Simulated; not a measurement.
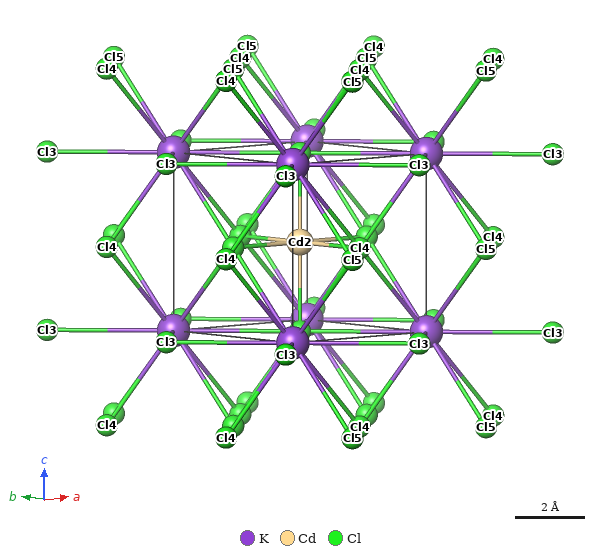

This is crystalline KCdCl₃ (built on the cubic perovskite type) at its r2SCAN-relaxed geometry. A ball-and-stick model of the cell of the calculation, seen from a free direction.

Level of theory: DFT, PBE, plane waves, PAW. (plane-wave cutoff 420 eV; k-point mesh 6 × 6 × 6; occupations fermi dirac; smearing width 0.02 eV; no spin polarisation)

Change: The cell is strained by +2.0 % along c and none across it (volume +2.0 %). The atoms were relaxed with r2SCAN under that strain, and this is a single point on that geometry.

Input
```yaml
crystal:
  lattice:
    - [5.1909087165, 0.0, 0.0]
    - [0.0, 5.1909087165, 0.0]
    - [0.0, 0.0, 5.2947268908]
  atoms:
    - { symbol: K, position: [0.0, 0.0, 0.0] }
    - { symbol: Cd, position: [0.5, 0.5, 0.5] }
    - { symbol: Cl, position: [0.5, 0.5, 0.0] }
    - { symbol: Cl, position: [0.5, 0.0, 0.5] }
    - { symbol: Cl, position: [0.0, 0.5, 0.5] }
kpoints:
  mp_grid: { grid: [6, 6, 6] }
  band_path:
    path: [[0.0, 0.0, 0.0], [0.0, 0.5, 0.0], [0.5, 0.5, 0.0], [0.5, 0.5, 0.5]]
    npoints: 1
hamiltonian:
  xc: pbe
scf:
  occupations: { method: fermi_dirac, width: 0.02 }
  n_extra_bands: 5
output:
  forces: true
  stress: true
  eigenvalues: true
```

Run as
```bash
dft run input.yaml --threads 4 --pin off --max-ram 4608MiB --backend cpu --events-out ev --progress --plain --runs-dir out
```

What is the effect?

Answer. The energy falls by 2.1 meV per atom. Pressure: 1.2 GPa before, 0.5 GPa after. The principal stresses (compression positive) are 0.0 GPa along c and 0.8 GPa across it. All forces vanish by symmetry. Some distances before and after: Cd–Cl 2.595 → 2.595 to 2.647 Å, Cl–K 3.671 → 3.671 to 3.707 Å. The space group (tolerance 0.01 Å) goes from Pm-3m (No. 221) to P4/mmm (No. 123).

The changed structure in the same view:

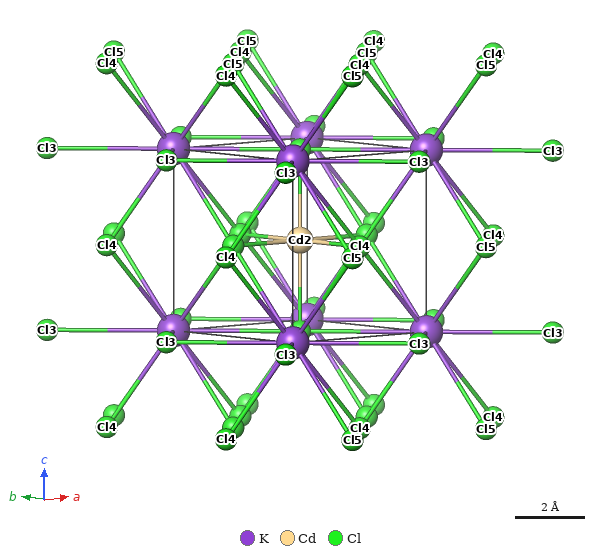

Timing: of two timed runs behind this (PBE single point; inputs of 5 atoms), the shorter took 1.7 s of wall time and the longer 3.2 s, on 4 threads of Arm Neoverse V1. The hosts were shared, and the program was a development build.
